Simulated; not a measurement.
```yaml
crystal:
  lattice:
    - [2.21697, 6.65090, -5.30679]
    - [-6.65090, 2.21697, 5.30679]
    - [6.65090, -2.21697, 5.30679]
  atoms:
    - { symbol: Eu, position: [0.00000, 0.00000, 0.00000] }
    - { symbol: Eu, position: [0.20000, 0.80000, 0.40000] }
    - { symbol: Eu, position: [0.60000, 0.40000, 0.20000] }
    - { symbol: Eu, position: [0.40000, 0.60000, 0.80000] }
    - { symbol: Eu, position: [0.80000, 0.20000, 0.60000] }
    - { symbol: Ga, position: [0.30000, 0.45000, 0.35000] }
    - { symbol: Ga, position: [0.50000, 0.25000, 0.75000] }
    - { symbol: Ga, position: [0.90000, 0.85000, 0.55000] }
    - { symbol: Ga, position: [0.70000, 0.05000, 0.15000] }
    - { symbol: Ga, position: [0.10000, 0.65000, 0.95000] }
    - { symbol: Ga, position: [0.10000, 0.15000, 0.45000] }
    - { symbol: Ga, position: [0.30000, 0.95000, 0.85000] }
    - { symbol: Ga, position: [0.70000, 0.55000, 0.65000] }
    - { symbol: Ga, position: [0.50000, 0.75000, 0.25000] }
    - { symbol: Ga, position: [0.90000, 0.35000, 0.05000] }
    - { symbol: Ga, position: [0.40000, 0.98287, 0.18287] }
    - { symbol: Ga, position: [0.60000, 0.78287, 0.58287] }
    - { symbol: Ga, position: [0.00000, 0.38287, 0.38287] }
    - { symbol: Ga, position: [0.80000, 0.58287, 0.98287] }
    - { symbol: Ga, position: [0.20000, 0.18287, 0.78287] }
    - { symbol: Ga, position: [0.40000, 0.21713, 0.41713] }
    - { symbol: Ga, position: [0.60000, 0.01713, 0.81713] }
    - { symbol: Ga, position: [0.00000, 0.61713, 0.61713] }
    - { symbol: Ga, position: [0.80000, 0.81713, 0.21713] }
    - { symbol: Ga, position: [0.20000, 0.41713, 0.01713] }
```

Space group I4/mmm; a generated structure, not necessarily the stable one; built by placing these elements on a known structure type; no Hubbard U on the f states and no spin–orbit coupling; spin-polarised.

These are results of an electronic-structure code, DFT PBE, scalar-relativistic, plane waves, PAW, not measurements.

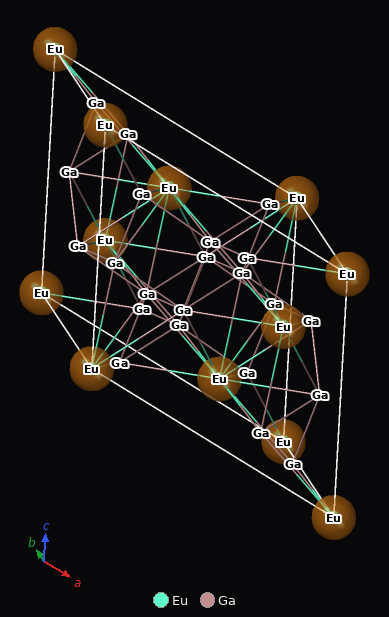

EuGa4. Isosurface of the spin density at +1 e/Å³ (orange), seen slightly off an axis. Sticks mark near contacts.

The density is the valence pseudo-density of a PAW calculation; it isn't the true density close to the nuclei.

Q: Describe the spin distribution.

A: The largest spin moments sit on Eu: +6.8 μB (×5) in one cell of 25 atoms: parallel moments (a ferromagnetic arrangement) in this solution. The cell of the calculation (25 atoms) carries 34.4 μB of net spin moment.

Run time: the PBE single point behind this (25 atoms in its input) needed 2.2 min of wall time on 8 threads of Arm Neoverse V1, with a peak memory of 5.9 GiB. Launch command: `dft run input.yaml --threads 8 --pin off --max-ram 14336MiB --backend cpu --events-out ev --progress --plain --runs-dir out`. The host was shared, and the program was a development build.
